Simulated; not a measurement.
BeH₂

Input

```
crystal:
  lattice:
    - [-2.0200998545, 2.0200998545, 3.0358960333]
    - [2.0200998545, -2.0200998545, 3.0358960333]
    - [2.0200998545, 2.0200998545, -3.0358960333]
  atoms:
    - { symbol: Be, position: [0.75, 0.25, 0.5] }
    - { symbol: Be, position: [0.0, 0.0, 0.0] }
    - { symbol: H, position: [0.0410067346, 0.125, 0.4160067346] }
    - { symbol: H, position: [0.375, 0.9589932654, 0.0839932654] }
    - { symbol: H, position: [0.875, 0.2910067346, 0.9160067346] }
    - { symbol: H, position: [0.7089932654, 0.625, 0.5839932654] }
basis:
  ecutwfc: 420
kpoints:
  mp_grid: { grid: [8, 8, 8] }
  band_path:
    path:
      - [[0.0, 0.0, 0.0], [0.0, 0.0, 0.5], [0.25, 0.25, 0.25], [0.0, 0.5, 0.0], [0.0, 0.0, 0.0], [0.5, 0.5, -0.5], [0.36069089, 0.63930911, -0.36069089]]
      - [[-0.36069089, 0.36069089, 0.36069089], [0.0, 0.0, 0.0]]
      - [[0.0, 0.0, 0.5], [-0.22138179, 0.22138179, 0.5]]
      - [[0.5, 0.5, -0.22138179], [0.5, 0.5, -0.5]]
    npoints: 14
hamiltonian:
  xc: lda
scf:
  occupations: { method: gaussian, width: 0.02 }
  n_extra_bands: 15
output:
  forces: true
  stress: true
  eigenvalues: true
  populations: true
  dos: { projected: true, de: 0.02, nscf_kmesh: { grid: [12, 12, 12] } }
  bader: true
  write_density: true
  write_potential: true
  elf: true
  volumetric_format: npy
```

Command:

```sh
dft run input.yaml --threads 4 --pin off --max-ram 8192MiB --backend cpu --events-out ev --progress --plain --runs-dir out
```

Below, planes, directions and counts refer to the conventional cell (a = 4.04 Å, b = 4.04 Å, c = 6.07 Å, α = 90.00°, β = 90.00°, γ = 90.00°).

Space group I-42d; a structure generated by program, which may or may not match a known phase; computed pressure about −2 GPa in this cell.

Method: DFT LDA, scalar-relativistic, plane waves, PAW.

In a PAW calculation such maps are meaningful between the atoms, not at the nuclei.

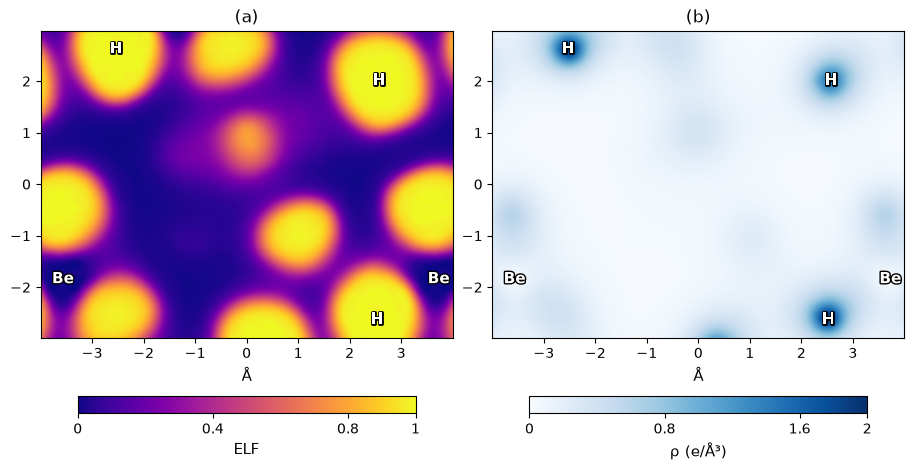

Figure 1. (a) ELF; (b) valence charge density (pseudo) on the (111) plane of the conventional cell.

What does the map show?

Answer.
- The plane passes through Be and H nuclei.
- Atoms just off the plane (Be, 0.5 Å away and H, 0.4 Å away) can leave unmarked features too.
- Be–H (1.43 Å): ρ at the midpoint is about 0.46 e/Å³; the ELF is about 1 at the midpoint.
- Between the atoms the lowest density in this plane is 0.01 e/Å³.

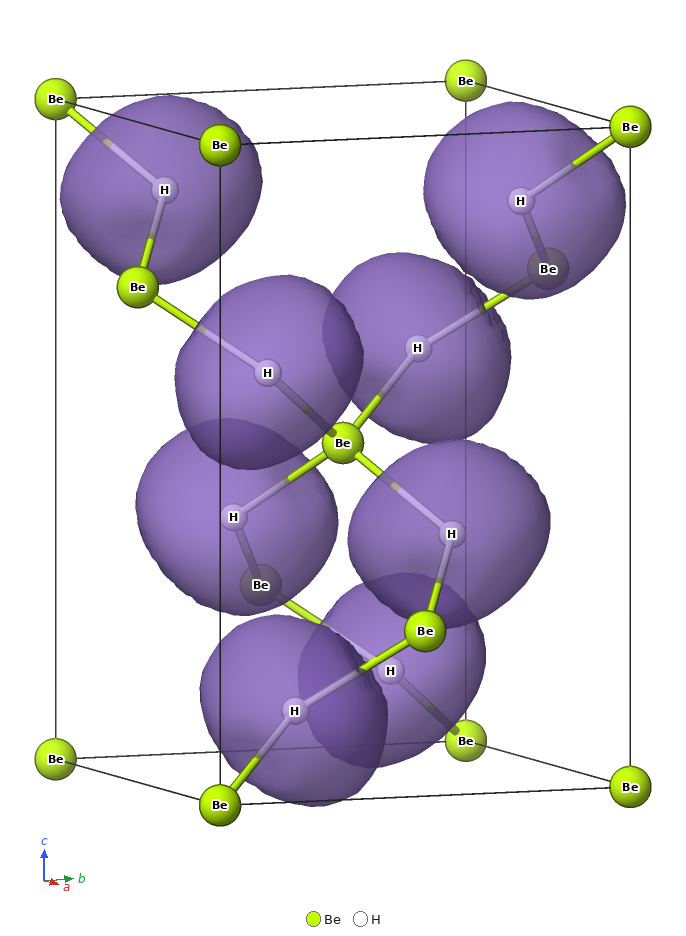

Figure 2. Isosurface of the ELF at 0.75 (purple), seen slightly off an axis. Only the valence region is drawn (cores and ρ < 0.01 e/Å³ removed). Sticks mark near contacts.

Describe the localisation domains.

Answer. The surface consists of eight regions around hydrogen nuclei, counted in one cell of 12 atoms. Regions shared between cells count once.

Does the calculation make it a metal, or give it a gap?

Answer. It is gapped, with a Kohn–Sham gap of 4.4 eV at the computed k-points, an upper bound to the gap of this method.

What Bader charges does the calculation give?

Answer. Electrons move from Be towards H. Bader charges: Be +1.58 and H −0.79 e.

Timing: the LDA single point behind this (6 atoms in its input) needed 27 s of wall time on 4 threads of Intel Xeon Platinum 8259CL (Skylake/Cascade Lake), with a peak memory of 0.41 GiB. The host was shared, and the program was a development build.
